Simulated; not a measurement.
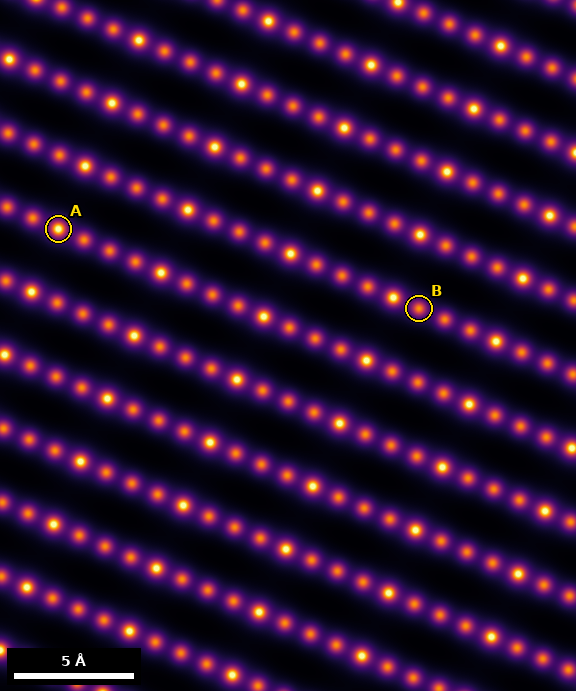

Map of the projected electrostatic potential of PaI3 (Fm-3m, No. 225) along [211]. Computed as the sum of neutral-atom potentials (tabulated electron scattering factors, B = 0.8 Å²) projected along the beam and smoothed by 0.25 Å; brighter is more positive. Model: a calculation's starting geometry; the starting structure was generated, so it need not be a known form of this composition.

```cif
data_structure
_symmetry_space_group_name_H-M 'Fm-3m'
_symmetry_Int_Tables_number 225
_cell_length_a 8.1004
_cell_length_b 8.1004
_cell_length_c 8.1004
_cell_angle_alpha 90.000
_cell_angle_beta 90.000
_cell_angle_gamma 90.000
_cell_volume 531.52
loop_
_atom_site_label
_atom_site_type_symbol
_atom_site_symmetry_multiplicity
_atom_site_Wyckoff_symbol
_atom_site_fract_x
_atom_site_fract_y
_atom_site_fract_z
_atom_site_occupancy
Pa1 Pa 4 a 0.00000 0.00000 0.00000 1
I1 I 4 b 0.50000 0.00000 0.00000 1
I2 I 8 c 0.25000 0.75000 0.75000 1
```

Q: Name the elements in each circled column.

A: Pa (1 Pa per 9.92 Å along the beam; the brightest kind). B: I (1 I per 9.92 Å along the beam; about 70 % of the brightest peak). Brightness is counted from the darkest point of the image.

Timing: the run behind this (4 atoms in its input, 3 SCF iterations) took 57 s on 2 threads (processor not recorded). The program was a development build.
